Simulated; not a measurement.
**Run report: InGa3As2, geometry relaxation (part 3 of 3)**

Continued. System: InGa3As2 (6 atoms in the cell). Method: DFT PBE, scalar-relativistic, plane waves, PAW, no spin polarisation; cutoff 420 eV, 12×12×12 k-mesh, Gaussian smearing of 0.1 eV. The structure was made by a generator, so it may or may not be a known phase.

Geometry of the input (Å; fractional positions):
```
2.8525  1.6469  4.7284
-2.8525  1.6469  4.7284
0.0000  -3.2937  4.7284
In 0.5000  0.5000  0.5000
Ga 0.0000  0.5000  0.5000
Ga 0.5000  0.0000  0.5000
Ga 0.5000  0.5000  0.0000
As 0.8749  0.8749  0.8749
As 0.1251  0.1251  0.1251
```

Trajectory as extended XYZ (Å, eV, eV/Å), 19 frames, from step=1 to step=19:
```
6
Lattice="2.8525 1.6469 4.7284 -2.8525 1.6469 4.7284 0.0000 -3.2937 4.7284" Properties=species:S:1:pos:R:3:forces:R:3 step=1 energy=-26657.08134 pressure_GPa=-1.39
In    0.0000    0.0000    7.0927    0.0000   0.0000   0.0000
Ga   -1.4262   -0.8234    4.7284    0.0000   0.0000   0.0000
Ga    1.4262   -0.8234    4.7284    0.0000   0.0000   0.0000
Ga    0.0000    1.6469    4.7284    0.0000   0.0000   0.0000
As    0.0000    0.0000   12.4103    0.0000   0.0000  -0.0212
As    0.0000    0.0000    1.7750    0.0000   0.0000   0.0212
6
Lattice="2.7910 1.6114 4.7886 -2.7910 1.6114 4.7886 0.0000 -3.2227 4.7886" Properties=species:S:1:pos:R:3:forces:R:3 step=2 energy=-26657.16530 pressure_GPa=-0.16
In    0.0000    0.0000    7.1830    0.0000   0.0000   0.0000
Ga   -1.3955   -0.8057    4.7886    0.0000   0.0000   0.0000
Ga    1.3955   -0.8057    4.7886    0.0000   0.0000   0.0000
Ga    0.0000    1.6114    4.7886    0.0000   0.0000   0.0000
As    0.0000    0.0000   12.5574    0.0000   0.0000  -0.1267
As    0.0000    0.0000    1.8085    0.0000   0.0000   0.1267
6
Lattice="2.6814 1.5481 5.0203 -2.6814 1.5481 5.0203 0.0000 -3.0962 5.0203" Properties=species:S:1:pos:R:3:forces:R:3 step=3 energy=-26657.31994 pressure_GPa=1.66
In    0.0000    0.0000    7.5304    0.0000   0.0000   0.0000
Ga   -1.3407   -0.7740    5.0203    0.0000   0.0000   0.0000
Ga    1.3407   -0.7740    5.0203    0.0000   0.0000   0.0000
Ga    0.0000    1.5481    5.0203    0.0000   0.0000   0.0000
As    0.0000    0.0000   13.0865    0.0000   0.0000  -0.1637
As    0.0000    0.0000    1.9744    0.0000   0.0000   0.1637
6
Lattice="2.6350 1.5213 5.2475 -2.6350 1.5213 5.2475 0.0000 -3.0427 5.2475" Properties=species:S:1:pos:R:3:forces:R:3 step=4 energy=-26657.37218 pressure_GPa=1.60
In    0.0000    0.0000    7.8712    0.0000   0.0000   0.0000
Ga   -1.3175   -0.7607    5.2475    0.0000   0.0000   0.0000
Ga    1.3175   -0.7607    5.2475    0.0000   0.0000   0.0000
Ga    0.0000    1.5213    5.2475    0.0000   0.0000   0.0000
As    0.0000    0.0000   13.5761    0.0000   0.0000  -0.0540
As    0.0000    0.0000    2.1664    0.0000   0.0000   0.0540
6
Lattice="2.6767 1.5454 5.2765 -2.6767 1.5454 5.2765 0.0000 -3.0908 5.2765" Properties=species:S:1:pos:R:3:forces:R:3 step=5 energy=-26657.40070 pressure_GPa=-0.29
In    0.0000    0.0000    7.9148    0.0000   0.0000   0.0000
Ga   -1.3383   -0.7727    5.2765    0.0000   0.0000   0.0000
Ga    1.3383   -0.7727    5.2765    0.0000   0.0000   0.0000
Ga    0.0000    1.5454    5.2765    0.0000   0.0000   0.0000
As    0.0000    0.0000   13.6193    0.0000   0.0000  -0.1608
As    0.0000    0.0000    2.2103    0.0000   0.0000   0.1608
6
Lattice="2.6883 1.5521 5.2872 -2.6883 1.5521 5.2872 0.0000 -3.1042 5.2872" Properties=species:S:1:pos:R:3:forces:R:3 step=6 energy=-26657.41734 pressure_GPa=-0.67
In    0.0000    0.0000    7.9307    0.0000   0.0000   0.0000
Ga   -1.3442   -0.7761    5.2872    0.0000   0.0000   0.0000
Ga    1.3442   -0.7761    5.2872    0.0000   0.0000   0.0000
Ga    0.0000    1.5521    5.2872    0.0000   0.0000   0.0000
As    0.0000    0.0000   13.5936    0.0000   0.0000  -0.2186
As    0.0000    0.0000    2.2678    0.0000   0.0000   0.2186
6
Lattice="2.6968 1.5570 5.2873 -2.6968 1.5570 5.2873 0.0000 -3.1140 5.2873" Properties=species:S:1:pos:R:3:forces:R:3 step=7 energy=-26657.44809 pressure_GPa=-0.80
In    0.0000    0.0000    7.9309    0.0000   0.0000   0.0000
Ga   -1.3484   -0.7785    5.2873    0.0000   0.0000   0.0000
Ga    1.3484   -0.7785    5.2873    0.0000   0.0000   0.0000
Ga    0.0000    1.5570    5.2873    0.0000   0.0000   0.0000
As    0.0000    0.0000   13.5268    0.0000   0.0000  -0.2742
As    0.0000    0.0000    2.3349    0.0000   0.0000   0.2742
6
Lattice="2.7139 1.5668 5.2406 -2.7139 1.5668 5.2406 0.0000 -3.1337 5.2406" Properties=species:S:1:pos:R:3:forces:R:3 step=8 energy=-26657.56022 pressure_GPa=-0.50
In    0.0000    0.0000    7.8608    0.0000   0.0000   0.0000
Ga   -1.3569   -0.7834    5.2406    0.0000   0.0000   0.0000
Ga    1.3569   -0.7834    5.2406    0.0000   0.0000   0.0000
Ga    0.0000    1.5668    5.2406    0.0000   0.0000   0.0000
As    0.0000    0.0000   13.1869    0.0000   0.0000  -0.1723
As    0.0000    0.0000    2.5348    0.0000   0.0000   0.1723
6
Lattice="2.6877 1.5517 5.3281 -2.6877 1.5517 5.3281 0.0000 -3.1035 5.3281" Properties=species:S:1:pos:R:3:forces:R:3 step=9 energy=-26657.61684 pressure_GPa=0.32
In    0.0000    0.0000    7.9922    0.0000   0.0000   0.0000
Ga   -1.3439   -0.7759    5.3281    0.0000   0.0000   0.0000
Ga    1.3439   -0.7759    5.3281    0.0000   0.0000   0.0000
Ga    0.0000    1.5517    5.3281    0.0000   0.0000   0.0000
As    0.0000    0.0000   13.1874    0.0000   0.0000   0.0518
As    0.0000    0.0000    2.7970    0.0000   0.0000  -0.0518
6
Lattice="2.6540 1.5323 5.4622 -2.6540 1.5323 5.4622 0.0000 -3.0645 5.4622" Properties=species:S:1:pos:R:3:forces:R:3 step=10 energy=-26657.64022 pressure_GPa=0.55
In    0.0000    0.0000    8.1933    0.0000   0.0000   0.0000
Ga   -1.3270   -0.7661    5.4622    0.0000   0.0000   0.0000
Ga    1.3270   -0.7661    5.4622    0.0000   0.0000   0.0000
Ga    0.0000    1.5323    5.4622    0.0000   0.0000   0.0000
As    0.0000    0.0000   13.4717    0.0000   0.0000   0.0561
As    0.0000    0.0000    2.9148    0.0000   0.0000  -0.0561
6
Lattice="2.6529 1.5316 5.5308 -2.6529 1.5316 5.5308 0.0000 -3.0633 5.5308" Properties=species:S:1:pos:R:3:forces:R:3 step=11 energy=-26657.64479 pressure_GPa=-0.08
In    0.0000    0.0000    8.2962    0.0000   0.0000   0.0000
Ga   -1.3264   -0.7658    5.5308    0.0000   0.0000   0.0000
Ga    1.3264   -0.7658    5.5308    0.0000   0.0000   0.0000
Ga    0.0000    1.5316    5.5308    0.0000   0.0000   0.0000
As    0.0000    0.0000   13.6577    0.0000   0.0000  -0.0262
As    0.0000    0.0000    2.9347    0.0000   0.0000   0.0262
6
Lattice="2.6527 1.5315 5.5280 -2.6527 1.5315 5.5280 0.0000 -3.0630 5.5280" Properties=species:S:1:pos:R:3:forces:R:3 step=12 energy=-26657.64518 pressure_GPa=-0.01
In    0.0000    0.0000    8.2921    0.0000   0.0000   0.0000
Ga   -1.3263   -0.7658    5.5280    0.0000   0.0000   0.0000
Ga    1.3263   -0.7658    5.5280    0.0000   0.0000   0.0000
Ga    0.0000    1.5315    5.5280    0.0000   0.0000   0.0000
As    0.0000    0.0000   13.6365    0.0000   0.0000   0.0032
As    0.0000    0.0000    2.9476    0.0000   0.0000  -0.0032
6
Lattice="2.6527 1.5315 5.5280 -2.6527 1.5315 5.5280 0.0000 -3.0630 5.5280" Properties=species:S:1:pos:R:3:forces:R:3 step=13 energy=-26657.66548 pressure_GPa=0.28
In    0.0000    0.0000    8.2921    0.0000   0.0000   0.0000
Ga   -1.3263   -0.7658    5.5280    0.0000   0.0000   0.0000
Ga    1.3263   -0.7658    5.5280    0.0000   0.0000   0.0000
Ga    0.0000    1.5315    5.5280    0.0000   0.0000   0.0000
As    0.0000    0.0000   13.6365    0.0000   0.0000   0.0050
As    0.0000    0.0000    2.9476    0.0000   0.0000  -0.0050
6
Lattice="2.6436 1.5263 5.6178 -2.6436 1.5263 5.6178 0.0000 -3.0526 5.6178" Properties=species:S:1:pos:R:3:forces:R:3 step=14 energy=-26657.67381 pressure_GPa=0.05
In    0.0000    0.0000    8.4268    0.0000   0.0000   0.0000
Ga   -1.3218   -0.7631    5.6178    0.0000   0.0000   0.0000
Ga    1.3218   -0.7631    5.6178    0.0000   0.0000   0.0000
Ga    0.0000    1.5263    5.6178    0.0000   0.0000   0.0000
As    0.0000    0.0000   13.8291    0.0000   0.0000  -0.0147
As    0.0000    0.0000    3.0244    0.0000   0.0000   0.0147
6
Lattice="2.6184 1.5118 5.7662 -2.6184 1.5118 5.7662 0.0000 -3.0235 5.7662" Properties=species:S:1:pos:R:3:forces:R:3 step=15 energy=-26657.68162 pressure_GPa=0.20
In    0.0000    0.0000    8.6493    0.0000   0.0000   0.0000
Ga   -1.3092   -0.7559    5.7662    0.0000   0.0000   0.0000
Ga    1.3092   -0.7559    5.7662    0.0000   0.0000   0.0000
Ga    0.0000    1.5118    5.7662    0.0000   0.0000   0.0000
As    0.0000    0.0000   14.1216    0.0000   0.0000  -0.0147
As    0.0000    0.0000    3.1770    0.0000   0.0000   0.0147
6
Lattice="2.6106 1.5073 5.8651 -2.6106 1.5073 5.8651 0.0000 -3.0145 5.8651" Properties=species:S:1:pos:R:3:forces:R:3 step=16 energy=-26657.68166 pressure_GPa=0.02
In    0.0000    0.0000    8.7977    0.0000   0.0000   0.0000
Ga   -1.3053   -0.7536    5.8651    0.0000   0.0000   0.0000
Ga    1.3053   -0.7536    5.8651    0.0000   0.0000   0.0000
Ga    0.0000    1.5073    5.8651    0.0000   0.0000   0.0000
As    0.0000    0.0000   14.3114    0.0000   0.0000   0.0069
As    0.0000    0.0000    3.2840    0.0000   0.0000  -0.0069
6
Lattice="2.6162 1.5105 5.8301 -2.6162 1.5105 5.8301 0.0000 -3.0210 5.8301" Properties=species:S:1:pos:R:3:forces:R:3 step=17 energy=-26657.68250 pressure_GPa=-0.04
In    0.0000    0.0000    8.7451    0.0000   0.0000   0.0000
Ga   -1.3081   -0.7552    5.8301    0.0000   0.0000   0.0000
Ga    1.3081   -0.7552    5.8301    0.0000   0.0000   0.0000
Ga    0.0000    1.5105    5.8301    0.0000   0.0000   0.0000
As    0.0000    0.0000   14.2441    0.0000   0.0000  -0.0005
As    0.0000    0.0000    3.2461    0.0000   0.0000   0.0005
6
Lattice="2.6163 1.5105 5.8223 -2.6163 1.5105 5.8223 0.0000 -3.0211 5.8223" Properties=species:S:1:pos:R:3:forces:R:3 step=18 energy=-26657.68258 pressure_GPa=-0.00
In    0.0000    0.0000    8.7335    0.0000   0.0000   0.0000
Ga   -1.3082   -0.7553    5.8223    0.0000   0.0000   0.0000
Ga    1.3082   -0.7553    5.8223    0.0000   0.0000   0.0000
Ga    0.0000    1.5105    5.8223    0.0000   0.0000   0.0000
As    0.0000    0.0000   14.2278    0.0000   0.0000  -0.0001
As    0.0000    0.0000    3.2391    0.0000   0.0000   0.0001
6
Lattice="2.6163 1.5105 5.8223 -2.6163 1.5105 5.8223 0.0000 -3.0211 5.8223" Properties=species:S:1:pos:R:3:forces:R:3 step=19 energy=-26657.68349 pressure_GPa=-0.00
In    0.0000    0.0000    8.7335    0.0000   0.0000   0.0000
Ga   -1.3082   -0.7553    5.8223    0.0000   0.0000   0.0000
Ga    1.3082   -0.7553    5.8223    0.0000   0.0000   0.0000
Ga    0.0000    1.5105    5.8223    0.0000   0.0000   0.0000
As    0.0000    0.0000   14.2278    0.0000   0.0000  -0.0001
As    0.0000    0.0000    3.2391    0.0000   0.0000   0.0001
```

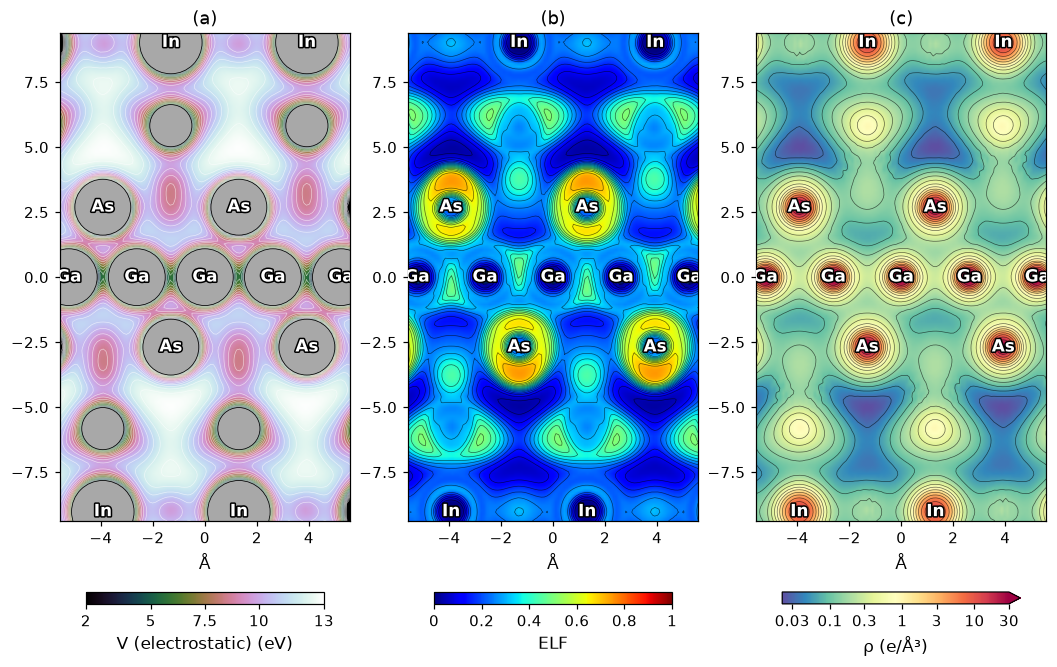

(a) electrostatic potential energy of an electron; (b) electron localisation function; (c) valence charge density (pseudo) on the (011) plane of the conventional cell. Grey discs, where drawn, cover atomic cores. Atoms in the plane: In, Ga and As. Ga–Ga (2.62 Å): the density is about 0.29 e/Å³ at the midpoint; the ELF is about 0.45 at the midpoint; no shared electron pair. Ga–As (2.99 Å): ρ at the midpoint is about 0.2 e/Å³; the ELF peaks at about 0.65 in the valence shell of As, 0.9 Å from its nucleus, and drops to about 0.25 between the two atoms. Away from the nuclei the density in this plane falls to 0.02 e/Å³ at its lowest. The strong features right at Ga lie inside the PAW spheres (semicore, d or f shells) and say nothing about bonding. Outside the cores the potential energy rises away from the atoms and is highest about 2.2 Å from the nearest atoms; outside the discs it spans about 10 eV, and its zero is arbitrary. Core electrons are frozen (PAW), so the fields are smoothed inside the atomic spheres.

Time and hardware: the PBE cell relaxation behind this (6 atoms in its input) needed 64 min (wall time) on one thread of Intel Xeon at 2.5 GHz (Skylake/Cascade Lake), with a peak memory of 1.1 GiB. The command was `dft run input.yaml --threads 1 --pin off --max-ram 2560MiB --backend cpu --events-out ev --progress --plain --runs-dir out`. The host was shared, and the program was a development build.
